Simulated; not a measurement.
# Mn3SnC: what the fields show

```
CELL_PARAMETERS angstrom
4.09219 0.00000 0.00000
0.00000 4.09219 0.00000
0.00000 0.00000 4.09219
ATOMIC_POSITIONS crystal
Sn 0.00000 0.00000 0.00000
Mn 0.00000 0.50000 0.50000
Mn 0.50000 0.00000 0.50000
Mn 0.50000 0.50000 0.00000
C 0.50000 0.50000 0.50000
```

Space group Pm-3m; built by placing these elements on a known structure type; computed pressure about −26 GPa in this cell; computed without spin polarisation.

All numbers below come from DFT, PAW plane waves, PBE.

In a PAW calculation such maps are meaningful between the atoms, not at the nuclei.

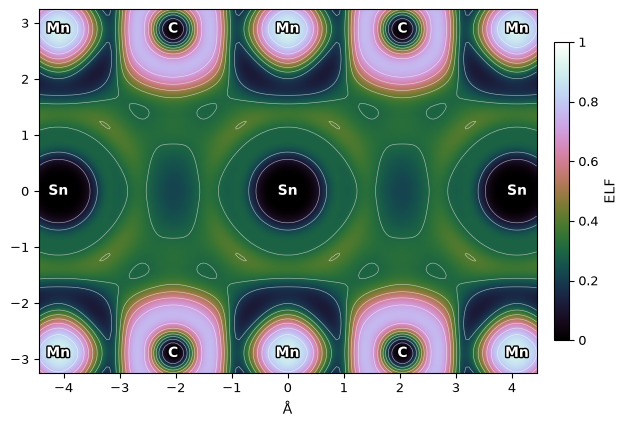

Figure 1. Electron localisation function on the (11̄0) plane of the conventional cell.

What does the map show?

Answer.
- The section cuts through Sn, Mn and C sites.
- Mn–C (2.05 Å): the ELF peaks at about 0.75 in the valence shell of C, 0.7 Å from its nucleus, and is about 0.30 at the midpoint.
- Mn–Sn (2.89 Å): the ELF is about 0.35 at the midpoint.
- The features right at Mn lie inside the PAW spheres, where the map follows smoothed inner orbitals and isn't to be read closely.

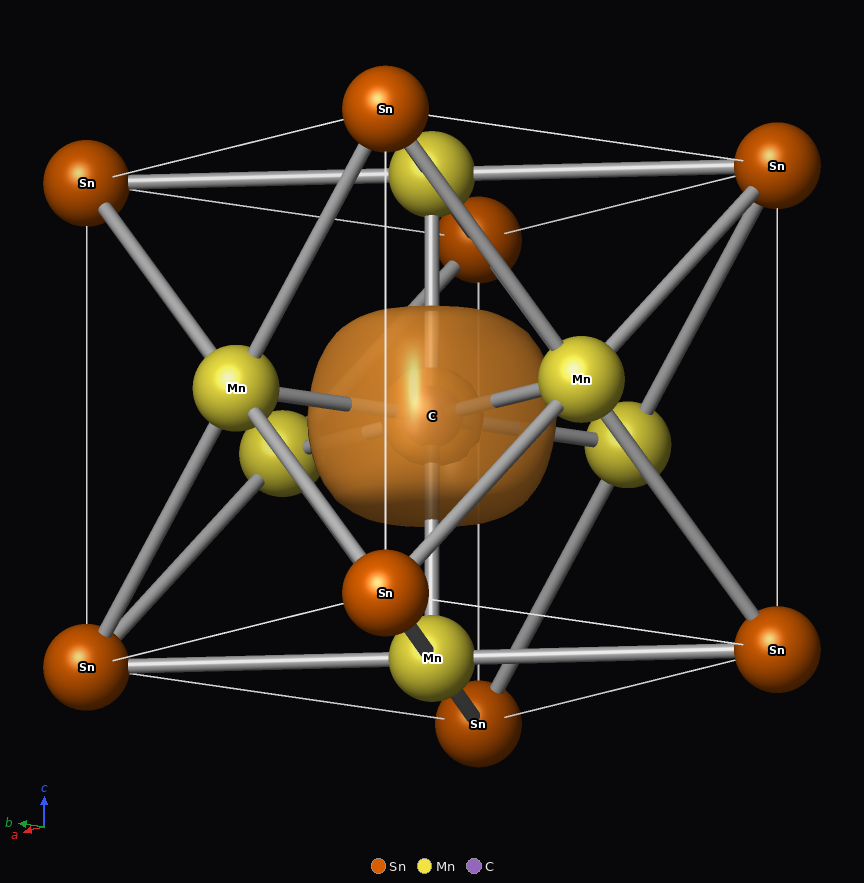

Figure 2. Isosurface of the ELF at 0.55 (orange), seen at an oblique angle. Core shells are left out. Sticks mark near contacts.

Identify the bonds, lone pairs and shells in this picture.

Answer. The ELF exceeds this value in one region wrapped around C (its valence shell), counted in one cell of 5 atoms. Regions shared between cells count once.

Does the calculation make it a metal, or give it a gap?

Answer. It has no gap at the Fermi level at this level of theory.

Time and hardware: the run behind this (5 atoms in its input) took 76 s on one thread (processor not recorded). The program was a development build.
